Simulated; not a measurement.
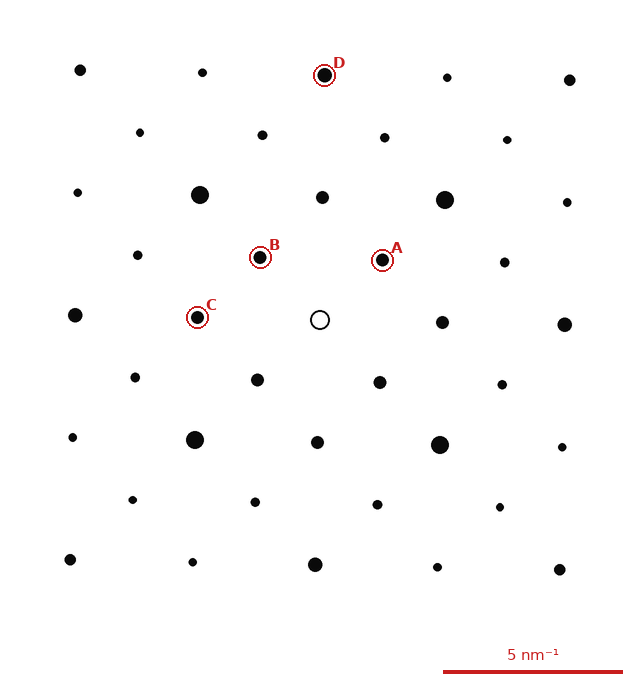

Simulated selected-area electron diffraction pattern (300 kV, kinematic approximation, thin crystal, B = 1 Å² for all atoms). The zone axis points towards the electron source and the pattern is seen from the source side.

ThAs, space group P4_2/mmc (No. 131), a = 4.13 Å, c = 7.67 Å. Structure: the geometry relaxed at fixed volume with the program, DFT LDA, scalar-relativistic, plane waves, PAW; the starting structure was generated, so it need not be a known form of this composition.

| atom | site | symmetry | x | y | z |
| --- | --- | --- | --- | --- | --- |
| Th | 2c | mmm. | 0.0000 | 0.5000 | 0.0000 |
| As | 2e | -4m2 | 0.0000 | 0.0000 | 0.2500 |

Spot A is indexed -1 0 0 and spot B 0 -1 0.

Question: What are the indices of the remaining marked spots?

Answer: C = −A + B = 1 -1 0 (d = 2.924 Å). D = 2A + 2B = -2 -2 0 (d = 1.462 Å).

Question: Which zone axis is this?

Answer: The cross product of A and B is parallel to [001]; every spot obeys hu + kv + lw = 0.

Question: What are the spacings of A and B and the angle between them?

Answer: d(A) = 4.134 Å, d(B) = 4.134 Å, and the angle is 90.0°.

Run time: a run of the LDA fixed-volume relaxation behind this (4 atoms in its input) took 22 s of wall time on 4 threads of Arm Neoverse N1. The command was `dft run input.yaml --threads 4 --pin off --max-ram 4096MiB --backend cpu --events-out ev --progress --plain --runs-dir out`. The host was shared, so the time is rough. The program was a development build.
